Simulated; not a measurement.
**Wannier-function calculation of AlGaN2**

AlGaN2 (P4/mmm, 4 atoms in the cell), computed with maximally localised Wannier functions of PBE bands, plane waves, PAW, no spin polarisation.

The structure was built on a prototype by a generator; it need not be a known phase. The geometry comes from this level: r2SCAN. It belongs to a series of runs on one base structure; here: cation s and anion p, disentangled.

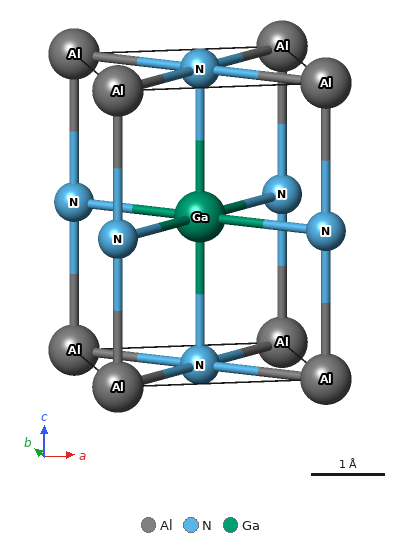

**Figure 1.** The structure as given in the input (ball-and-stick view of the cell of the calculation, seen slightly off an axis). An atom can appear more than once, as a periodic image.

Results in brief

```tsv
quantity	value
outcome	converged
space group (tolerance 0.01 Å)	P4/mmm (123)
electrons treated	26
free energy	−5090.6930 eV
total spread of the Wannier functions	12.399 Å²
Fermi energy	12.349 eV
gap on the k-point mesh	1.18 eV
hardware	4 threads of Arm Neoverse V2, 24 GiB of memory available, shared host
wall time	1.9 s (CPU time 6.4 s)
peak memory	0.35 GiB
```

The input
```yaml
crystal:
  lattice:
    - [2.9225650159, 0.0, 0.0]
    - [0.0, 2.9225650159, 0.0]
    - [0.0, 0.0, 4.1372293906]
  atoms:
    - { symbol: Al, position: [0.0, 0.0, 0.0] }
    - { symbol: "N", position: [0.0, 0.0, 0.5] }
    - { symbol: Ga, position: [0.5, 0.5, 0.5] }
    - { symbol: "N", position: [0.5, 0.5, 0.0] }
kpoints:
  mp_grid: { grid: [6, 6, 6] }
  band_path:
    path:
      - [[0.0, 0.0, 0.0], [-1.772599031356e-50, 0.5, 5.244495188633e-34], [0.5, 0.5, 6.075306307624e-34], [0.0, 0.0, 0.0], [-1.959523762578e-51, 4.526573238058e-51, 0.5], [-2.918408154387e-50, 0.5, 0.5], [0.5, 0.5, 0.5], [-1.959523762578e-51, 4.526573238058e-51, 0.5]]
      - [[-1.772599031356e-50, 0.5, 5.244495188633e-34], [-2.918408154387e-50, 0.5, 0.5]]
      - [[0.5, 0.5, 6.075306307624e-34], [0.5, 0.5, 0.5]]
    npoints: 10
hamiltonian:
  xc: pbe
scf:
  occupations: { method: fixed }
  n_extra_bands: 8
output:
  forces: false
  stress: false
  eigenvalues: true
  wannier:
    kmesh: [6, 6, 4]
    projections:
      - { species: Ga, l: s, shell: 4 }
      - { species: Al, l: s, shell: 3 }
      - { species: "N", l: p, shell: 2 }
    minimise: true
    write_hr: true
    conv_tol: 1.0e-08
    max_iter: 3000
    disentanglement: { window: [2.35, 25.53], frozen_window: [5.35, 14.33] }
  write_density: true
  write_potential: true
  elf: true
  volumetric_format: npy
```

File wannier.win
```
! dft wannier90 interface
! projections by site (counted from 0) and shell: 2 4S, 0 3S, 1 2P, 3 2P
! states of the run's bands (counted from 1): 1-21
num_bands = 21
num_wann  = 8
num_iter  = 2000
conv_tol = 1e-8
conv_window = 5
dis_win_min = 2.35
dis_win_max = 25.53
dis_froz_min = 5.35
dis_froz_max = 14.33
dis_num_iter = 10000
guiding_centres = true
write_hr = true

begin unit_cell_cart
Ang
             2.9225650159                      0.0                      0.0
                      0.0             2.9225650159                      0.0
                      0.0                      0.0             4.1372293906
end unit_cell_cart

begin atoms_frac
Al                       0.0                      0.0                      0.0
N                        0.0                      0.0                      0.5
Ga                       0.5                      0.5                      0.5
N                        0.5                      0.5                      0.0
end atoms_frac

mp_grid = 6 6 4
```

Launch command:
```bash
dft run input.yaml --threads 4 --pin off --max-ram 3686MiB --backend cpu --events-out ev --progress --plain --runs-dir out
```

What the program printed
```
scf.n_extra_bands = 8 over 13 filled bands (N_el = 26.0): the run solves 21 bands
Engine: dft, aarch64-unknown-linux-gnu
Pseudopotentials: kind: paw
Pseudopotential: Al, paw, valence charge 3, recommended cutoff 420 eV (normal), Al.paw
Pseudopotential: N, paw, valence charge 5, recommended cutoff 420 eV (normal), N.paw
Pseudopotential: Ga, paw, valence charge 13, recommended cutoff 420 eV (normal), Ga.paw
Functional definition: PBE
  parameter kappa = 0.804
  parameter beta = 0.06672455060314922
  exchange = pbe_x(kappa = kappa, mu = beta*pi^2/3)
  correlation = pbe_c(beta = beta)
Crystal: 4 atoms, lattice volume = 35.338 Å³
Basis set: ecut = 420 eV, 673 PW (Γ)
Bands: 21, of which v1, the nominal top of the filled ones, is band 13 counted from 1 (12 counted from 0)
Symmetry: 16 space group operations
Space group: P4/mmm (ITA 123), of the structure as read, at distance tolerance 3.3e-5 Å
k-points: 40 of 216
Non-local potential: Al, projectors of the file, l = 0: 2, l = 1: 2, l = 2: 1
Non-local potential: N, projectors of the file, l = 0: 2, l = 1: 2, l = 2: 1
Non-local potential: Ga, projectors of the file, l = 0: 2, l = 1: 2, l = 2: 3, l = 3: 1
PAW form: soft (Blöchl's): semilocal exchange-correlation on the pseudo side does not see the compensation charge
PAW one-centre angular grid: Al, 110 points (default); XC on 64 Gauss nodes
PAW one-centre angular grid: N, 110 points (default); XC on 64 Gauss nodes
PAW one-centre angular grid: Ga, 590 points (default); XC on 64 Gauss nodes
Initial density: superposition of atomic densities (neutral atoms: chi_scale 0, normalization atom), corrected by the library's trained network
Initial wavefunctions: pseudopotential atomic-orbital guess
Functional: x = pbe(κ = 0.804, μ = 0.2195149727645171), c = pbe(β = 0.06672455060314922)
SCF iter   1: F=—  HF=-5090.692958 eV  |F-HF|=—  |Δ(HF+E_count)|=         —  Δρ=2.13e-3  dr2=9.09e-4  ethr=1.77e-3  ⟨swp⟩=4.4  Hψ=3275  notcnv=0  defer=180
preconditioner: auto → none  [insulator: Δε(μ)=1.173 eV  Ē_g=18.782 eV  n_scr=6 (ndim 8)  ℏωp=31.9 eV  f_vac=0.000  ε∞_Penn≈3.9]
SCF iter   2: F=—  HF=-5090.692957 eV  |F-HF|=—  |Δ(HF+E_count)|=   5.98e-7  Δρ=1.29e-3  dr2=2.79e-4  ethr=3.50e-6  ⟨swp⟩=2.1  Hψ=1670  notcnv=0  defer=240
SCF iter   3: F=—  HF=-5090.693043 eV  |F-HF|=—  |Δ(HF+E_count)|=   8.58e-5  Δρ=6.98e-4  dr2=1.68e-4  ethr=1.07e-6  ⟨swp⟩=2.1  Hψ=1103  notcnv=0  defer=222
SCF iter   4: F=—  HF=-5090.693029 eV  |F-HF|=—  |Δ(HF+E_count)|=   1.40e-5  Δρ=1.13e-4  dr2=3.63e-6  ethr=6.44e-7  ⟨swp⟩=2.0  Hψ=887  notcnv=0  defer=135
SCF iter   5: F=—  HF=-5090.693031 eV  |F-HF|=—  |Δ(HF+E_count)|=   2.07e-6  Δρ=4.14e-5  dr2=3.53e-7  ethr=1.40e-8  ⟨swp⟩=2.0  Hψ=1155  notcnv=0  defer=119
SCF iter   6: F=-5090.693031 eV  HF=-5090.693031 eV  |F-HF|=1.98e-8  |Δ(HF+E_count)|=   6.71e-8  Δρ=9.92e-6  dr2=2.40e-8  ethr=3.85e-10  ⟨swp⟩=7.4  Hψ=3712  notcnv=0
SCF 1 converged in 6 iterations: F = -5090.693031 eV  dr2 = 2.40e-8
  greatest PAW one-centre occupation: 0.997 electrons in one spin orbital (limit 2), on the Ga atom at site 2 (counted from 0), in its partial waves of l = 2
```

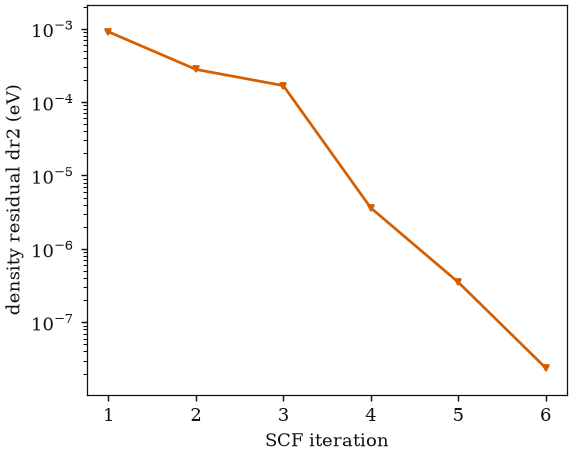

**Figure 2.** Convergence of the self-consistent field: density residual dr2 against the SCF iteration. The residual falls at every step.

```
NSCF: frozen V_eff on 93 k-points
NSCF: frozen V_eff on 34 k-points
the Wannier pass solved 34 of the 144 points of its mesh, and has the states at the others by symmetry: states obtained by the crystal's operations at points that were solved too leave a residual of 4.39e-13 eV (read by the count's bands and the next), within 6.67e-6 eV
NSCF: frozen V_eff on 34 k-points
the Wannier pass solved 34 of the 144 points of its mesh, and has the states at the others by symmetry: states obtained by the crystal's operations at points that were solved too leave a residual of 4.01e-13 eV (read by the count's bands and the next), within 6.67e-6 eV
SCF converged after 6 iterations
Free energy (F): -5090.693031 eV
Harris-Foulkes:  -5090.693031 eV  (|F-HF|=1.98e-8)
Internal energy: -5090.693031 eV  (E = F + TS)
E sigma→0 (E₀):  -5090.693031 eV
Fermi energy:    12.348930 eV
--- Per-component energies (eV) ---
  E_band       = 82.124551
  E_kinetic    = 411.245209
  E_local      = -2174.205136  (includes V_loc(G=0)·N_el)
  E_nonlocal   = 531.775688
  E_hartree    = 1012.216933
  E_xc         = -231.870648
  E_vxc        = -244.207296  (∫ρ·V_xc dr)
  E_paw        = -2718.900367  (= ΣΔE_a)
  E_vpaw       = -466.911309  (= ΣTr[D̂ρ^β])
  E_aug_tail   = 0.000037  (compensation charges beyond the density's cutoff)
  E_ewald      = -1920.954746
  E_smearing   = -0.000000  (= −TS)
  E_closure    = 0.000000  (closes the sum)
  Σ components = -5090.693031   (vs F -5090.693031, Δ=0.00e0)
--- Band table (eV; the first three rows and the last of 40) ---
  k-point 0: bands = ["-5.1294", "-2.9194", "-1.6550", "-1.3786", "-1.3786", "-1.3643", "0.7781", "5.0543", "9.3912", "9.3912", "12.0583", "12.0583", "12.0641", "14.3833", "16.7020", "18.6731", "25.2664", "25.5375", "25.5375", "26.0848", "28.1143"]
  k-point 1: bands = ["-4.9497", "-2.9474", "-1.6544", "-1.3834", "-1.3834", "-1.3642", "0.1313", "5.7804", "9.5416", "9.5416", "11.3554", "11.8493", "11.8493", "14.9918", "17.3740", "18.8439", "24.7128", "24.7725", "25.5944", "25.5944", "26.7527"]
  k-point 2: bands = ["-4.4583", "-3.0915", "-1.6533", "-1.3929", "-1.3929", "-1.3640", "-0.9236", "7.1624", "9.9595", "9.9595", "10.0425", "11.3181", "11.3181", "16.4491", "18.6691", "19.2915", "23.0485", "23.4846", "23.6858", "25.8209", "25.8209"]
  k-point 39: bands = ["-3.1859", "-1.5439", "-1.5439", "-1.5326", "-1.2075", "-0.8545", "1.4542", "6.5211", "6.5211", "7.1068", "7.1068", "7.7728", "8.4122", "18.2055", "19.5779", "22.3683", "22.3683", "23.0295", "23.4510", "23.4510", "23.6392"]
Wannier search: line search 1 of at most 3000: gauge-dependent spread (as the search counts it) 0.3515763 Å², largest recent change 2.2e-1 Å² and fall left 2.1e-4 Å² against conv_tol 1.0e-8 Å², 0 stops escaped
```

File rho_z.tsv
```
# z_ang	rho[e/angstrom^3]
# format = dft-planar-average/11
# lattice	2.922565016	0.000000000	0.000000000
# lattice	0.000000000	2.922565016	0.000000000
# lattice	0.000000000	0.000000000	4.137229391
# sites	4
# site	13	0.000000000	0.000000000	0.000000000
# site	7	0.000000000	0.000000000	2.068614695
# site	31	1.461282508	1.461282508	2.068614695
# site	7	1.461282508	1.461282508	0.000000000
0.000000	7.290356e-1
0.137908	7.001988e-1
0.275815	6.178568e-1
0.413723	5.031010e-1
0.551631	3.918493e-1
0.689538	3.099579e-1
0.827446	2.611342e-1
0.965354	2.427079e-1
1.103261	2.547432e-1
1.241169	3.030496e-1
1.379076	4.016354e-1
1.516984	5.849162e-1
1.654892	9.376303e-1
1.792799	1.550727e0
1.930707	2.288823e0
2.068615	2.647062e0
2.206522	2.288823e0
2.344430	1.550727e0
2.482338	9.376303e-1
2.620245	5.849162e-1
2.758153	4.016354e-1
2.896061	3.030496e-1
3.033968	2.547432e-1
3.171876	2.427079e-1
3.309784	2.611342e-1
3.447691	3.099579e-1
3.585599	3.918493e-1
3.723506	5.031010e-1
3.861414	6.178568e-1
3.999322	7.001988e-1
```

File v_z.tsv
```
# z_ang	v_es[eV]	v_tot[eV]
# format = dft-planar-average/11
# xc	pbe
# density_cutoff_ev	1680
# datasets	Al=:simpson_from_first_knot:soft	N=:simpson_from_first_knot:soft	Ga=:simpson_from_first_knot:soft
# lattice	2.922565016	0.000000000	0.000000000
# lattice	0.000000000	2.922565016	0.000000000
# lattice	0.000000000	0.000000000	4.137229391
# sites	4
# site	13	0.000000000	0.000000000	0.000000000
# site	7	0.000000000	0.000000000	2.068614695
# site	31	1.461282508	1.461282508	2.068614695
# site	7	1.461282508	1.461282508	0.000000000
0.000000	-3.387827e-1	-1.440093e1
0.137908	2.079025e-1	-1.366523e1
0.275815	1.741655e0	-1.156136e1
0.413723	3.992517e0	-8.383218e0
0.551631	6.574469e0	-4.666497e0
0.689538	8.999254e0	-1.442345e0
0.827446	1.072773e1	7.303129e-1
0.965354	1.165813e1	1.866296e0
1.103261	1.166781e1	1.694942e0
1.241169	1.066523e1	3.242686e-1
1.379076	8.751639e0	-2.422163e0
1.516984	6.017670e0	-6.345164e0
1.654892	2.963777e0	-1.053686e1
1.792799	1.906983e-1	-1.419984e1
1.930707	-1.727042e0	-1.662779e1
2.068615	-2.408679e0	-1.749644e1
2.206522	-1.727042e0	-1.662779e1
2.344430	1.906983e-1	-1.419984e1
2.482338	2.963777e0	-1.053686e1
2.620245	6.017670e0	-6.345164e0
2.758153	8.751639e0	-2.422163e0
2.896061	1.066523e1	3.242686e-1
3.033968	1.166781e1	1.694942e0
3.171876	1.165813e1	1.866296e0
3.309784	1.072773e1	7.303129e-1
3.447691	8.999254e0	-1.442345e0
3.585599	6.574469e0	-4.666497e0
3.723506	3.992517e0	-8.383218e0
3.861414	1.741655e0	-1.156136e1
3.999322	2.079025e-1	-1.366523e1
```

File wannier.spreads.toml
```
omega_i_ang2 = 12.04786738872346
omega_d_ang2 = 0.0000000000000000000000000005627969674903672
omega_od_ang2 = 0.35103729425130675
omega_total_ang2 = 12.398904682974768
least_projectability = 0.1456687368537706
b_vectors_match_mmn = true
n_iter = 8
converged = true
rejected_fitted_steps = 0
dis_converged = true
dis_n_iter = 91
dis_n_moved = 0
dis_level_miss = 0.002410663423453244

[[wannier]]
r = [1.4612825079499923, 1.4612825079499923, 0.0000000000000004310044409438838]
spread = 1.268595858592641

[[wannier]]
r = [1.4612825079499923, 1.4612825079499925, 0.0000000000000001126886612239281]
spread = 1.268595858599899

[[wannier]]
r = [0.00000000000000005242344656307261, -0.00000000000000014113305987457235, 2.068614695299993]
spread = 1.2708174445923728

[[wannier]]
r = [1.4612825079499923, 1.461282507949993, 0.00000000000000022020127448117996]
spread = 1.4550962259501148

[[wannier]]
r = [0.0000000000000003609711792994934, -0.0000000000000005876943938139385, 2.0686146953000066]
spread = 1.466139096594845

[[wannier]]
r = [0.0000000000000006952562064030212, -0.00000000000000039650389397060315, 2.0686146953000057]
spread = 1.4661390966041115

[[wannier]]
r = [1.4612825079499987, 1.46128250794999, 2.0686146953000035]
spread = 1.9813917101923604

[[wannier]]
r = [-0.0000000000000006417964818303785, 0.0000000000000010084573017237385, -0.0000000000000029131193940801815]
spread = 2.2221293918487306

[[curvature_check]]
after_line_search = 8
omega_tilde_before_ang2 = 0.35103729425130675
krylov_steps = 18
lowest_ritz_value_ang2 = 0.01722739671429023
residual_ang2 = 3.4111208902318635e-11
settled = true
outcome = "no-negative-curvature"
```

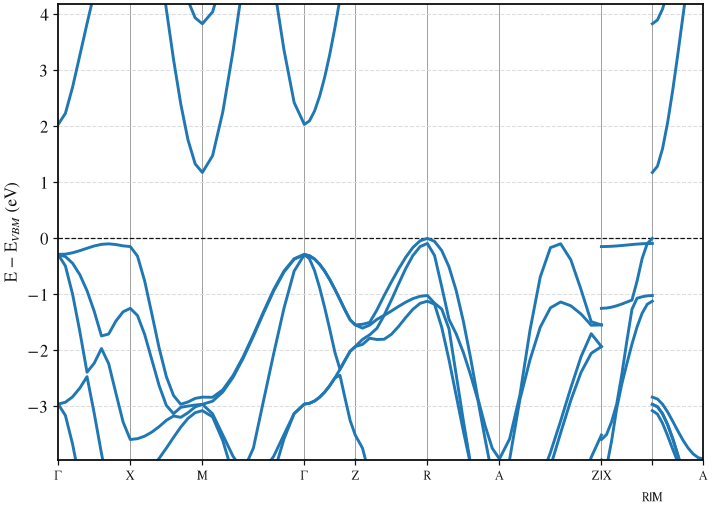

**Figure 3.** Band structure along Γ–X–M–Γ–Z–R–A–Z|X–R|M–A, with energies from the valence-band top. There is a gap of 1.18 eV on this path, indirect, from R to M.

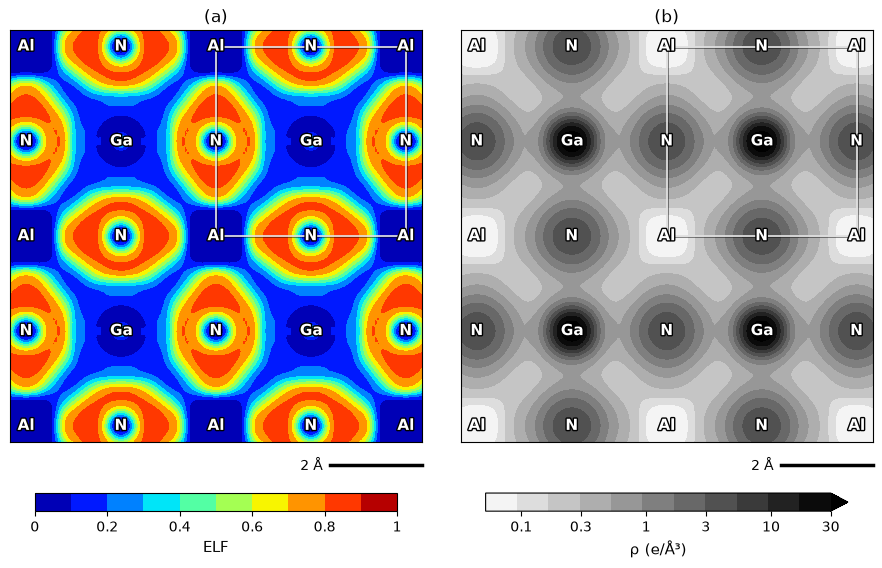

**Figure 4.** (a) ELF; (b) valence electron density on the (11̄0) plane of the conventional cell. The section cuts through Al, N and Ga sites. Al–N (2.07 Å): ρ is about 0.49 e/Å³ halfway; the ELF is about 0.80 at the midpoint. Ga–N (2.07 Å): ρ is about 0.56 e/Å³ halfway; the ELF is about 0.35 at the midpoint. Away from the nuclei the density in this plane falls to 0.19 e/Å³ at its lowest. The plotted fields are those of the smooth pseudo-waves, so they aren't physical inside the PAW spheres.

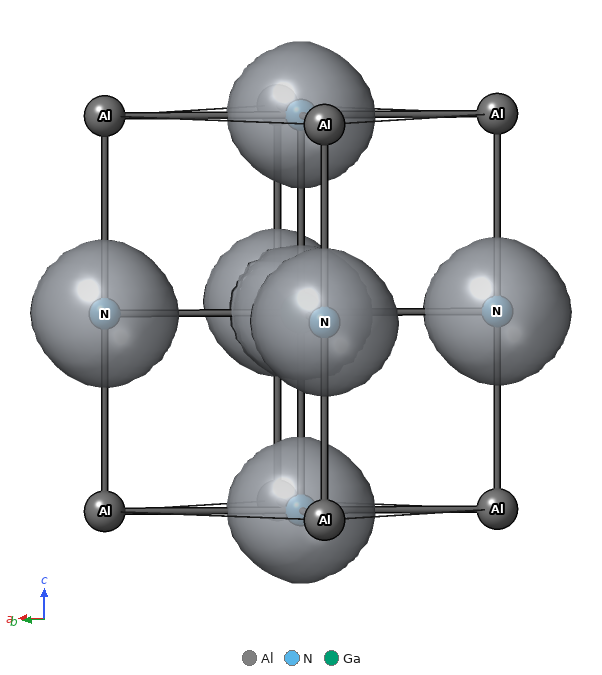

**Figure 5.** Isosurface of the valence pseudo-density at 1 e/Å³ (grey), seen at an oblique angle. Sticks mark near contacts. The outline is the cell set on symmetry axes. At this value the density breaks into separate islands; it holds about 60 % of the electrons treated as valence (semicore included). It is pinched off along the Al–N (2.07 Å) and Ga–N (2.07 Å) contacts. On the grid the lowest density along these lines, outside the cores, is 0.39 e/Å³ (Al–N, 2.07 Å) and 0.55 e/Å³ (Ga–N, 2.07 Å).
